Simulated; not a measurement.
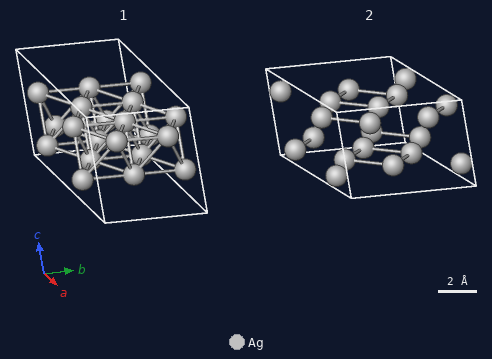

Two geometries of a crystal of Ag (built on the O_12 type) (coarse preliminary run), drawn at one scale. One is the start of a relaxation, the other its converged end. Style: ball-and-stick. Shown: the conventional cell (2 times the calculation's cell), slightly off an axis. Lengths and directions refer to the drawn axes.

All numbers below come from an electronic-structure code, DFT PBE, scalar-relativistic, plane waves, PAW. (plane-wave cutoff 420 eV; k-point mesh 4 × 4 × 4; occupations gaussian; smearing width 0.1 eV; no spin polarisation; cell and atoms relaxed; force threshold 0.04 eV/Å; at most 70 steps)

### Which geometry has the lower energy?

Structure 1 is the relaxed one. Case: O type (C2/m, No. 12). The largest moves relative to the cell, 1.09 Å, are those of Ag atoms. The drawn cell changes as follows: a 10.159 → 10.189 Å (+0.3 %), b 7.180 → 5.897 Å (−17.9 %), c 4.730 → 5.828 Å (+23.2 %), β 116.3° → 124.9°; the volume changes by −7.1 %. Near-neighbour distances that change, for instance: Ag–Ag 1.527 → 2.914 Å, Ag–Ag 3.833 → 2.949 Å, Ag–Ag 3.698 → 2.943 Å, Ag–Ag 3.682 → 2.949 Å. New near contacts form: Ag–Ag (3.68 → 2.95 Å), Ag–Ag (3.70 → 2.94 Å). Among the angles between lasting bonds that change: Ag–Ag–Ag 90.5° → 60.3°, Ag–Ag–Ag 89.7° → 119.7°, Ag–Ag–Ag 89.7° → 60.3°. The space group (tolerance 0.01 Å) goes from C2/m (No. 12) to Immm (No. 71). After 13 accepted moves (17 points after the start) the energy has fallen by 13756 meV per atom. The largest force component goes from 120 to 0.00021 eV/Å. The pressure goes from 242.62 to −0.04 GPa. The line search rejected the trial steps at points 8, 14 of the run, counted from 0. The SCF was repeated twice at an unchanged geometry on a basis and grid sized afresh for the cell, which shifted the energy by 5.6 meV per atom at most.

The PBE cell relaxation behind this (8 atoms in its input) took 2 min of wall time on 4 threads (processor not recorded). The program was a development build.
